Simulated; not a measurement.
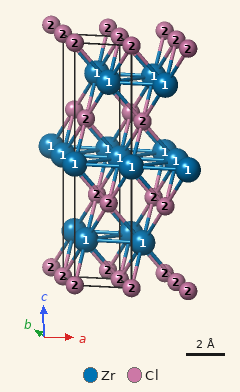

Starting structure of crystalline ZrCl (a generated structure, set up in R-3m). The picture is a ball-and-stick view of the conventional cell (3 times the calculation's cell), repeated 2 × 2 × 1 with one cell outlined, seen slightly off an axis. Lengths and directions refer to the drawn axes.

Theory: DFT PBE, scalar-relativistic, plane waves, PAW.

Input
```yaml
crystal:
  lattice:
    - [1.5879105239, 0.9167805685, 4.3407567754]
    - [-1.5879105239, 0.9167805685, 4.3407567754]
    - [0.0, -1.8335611369, 4.3407567754]
  atoms:
    - { symbol: Zr, position: [0.5, 0.5, 0.5] }
    - { symbol: Cl, position: [0.0, 0.0, 0.0] }
basis:
  ecutwfc: 420
kpoints:
  mp_grid: { grid: [24, 24, 24] }
hamiltonian:
  xc: pbe
scf:
  occupations: { method: gaussian, width: 0.1 }
output:
  forces: true
  stress: true
  eigenvalues: true
  write_density: true
  write_potential: true
  elf: true
  volumetric_format: npy
relax:
  adjacent_minimum: "off"
  f_tol: 0.01
  max_steps: 80
  cell: { stress_tol: 0.05 }
```

Run as
```bash
dft run input.yaml --threads 1 --pin off --max-ram 2560MiB --backend cpu --events-out ev --progress --plain --runs-dir out
```

Q: Predict the outcome.

A: The energy falls by 0.7 meV per atom in 2 accepted moves (4 points after the start). All forces vanish by symmetry, so only the cell relaxes. The pressure goes from 0.86 to 0.01 GPa. The line search rejected the trial step at point 1 of the run. At 1 point the geometry stayed and the basis and grid were re-selected for the new cell (energy shift of less than 0.05 meV per atom at most each time). The atoms keep their places relative to the cell (all moves are under 0.005 Å). The drawn cell changes as follows: a = b 3.176 → 3.192 Å (+0.5 %), c 13.022 → 13.008 Å (−0.1 %); the volume changes by +0.9 %. Among the contacts that change: Zr1–Zr1 3.176 → 3.192 Å, Zr1–Cl2 2.841 → 2.845 Å. The space group stays R-3m (No. 166). The run took 8 min on 1 thread of Intel(R) Xeon(R) Processor @ 2.50GHz (Skylake/Cascade Lake) (shared host), peak memory 0.96 GiB.

The structure at the end:

```xyz
2
Lattice="1.5961 0.9215 4.3360 -1.5961 0.9215 4.3360 0.0000 -1.8430 4.3360" Properties=species:S:1:pos:R:3 pbc="T T T"
Zr    0.0000    0.0000    6.5040
Cl    0.0000    1.8430    8.6720
```
